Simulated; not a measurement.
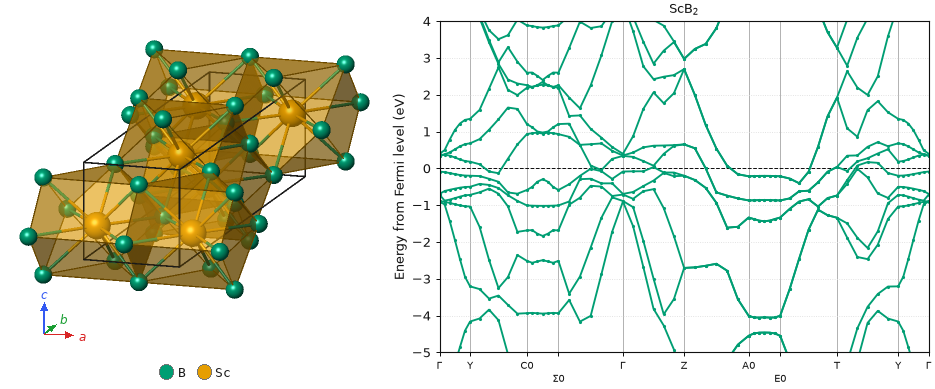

Band structure, beside the structure. Energies are counted from the Fermi level. The path runs straight from each named point to the next. The path has few k points, so lines between them are rough.

Calculation on ScB$_{2}$, space group Cmcm (No. 63), 6 atoms in the cell, a structure borrowed from another compound.

Method: DFT with PBEsol, PAW plane waves, no spin polarisation, 8×8×8 k mesh, Fermi-Dirac smearing of 0.1 eV.

**Does this material conduct, going by its bands?**

A metal: bands cross the Fermi level along this path.

**Which levels at Γ lie nearest to the Fermi level?**

At Γ the nearest levels lie 0.09 eV below and 0.34 eV above the Fermi level.

The structure was built from a prototype or by substitution, so it need not be a known phase. The atoms aren't at rest in this cell (largest force 3.2 eV/Å), so the relaxed material can differ. The cell is at 16 GPa in this functional.

The run behind this (6 atoms in its input) needed 73 s (wall time) on one thread (processor not recorded). The program was a development build.
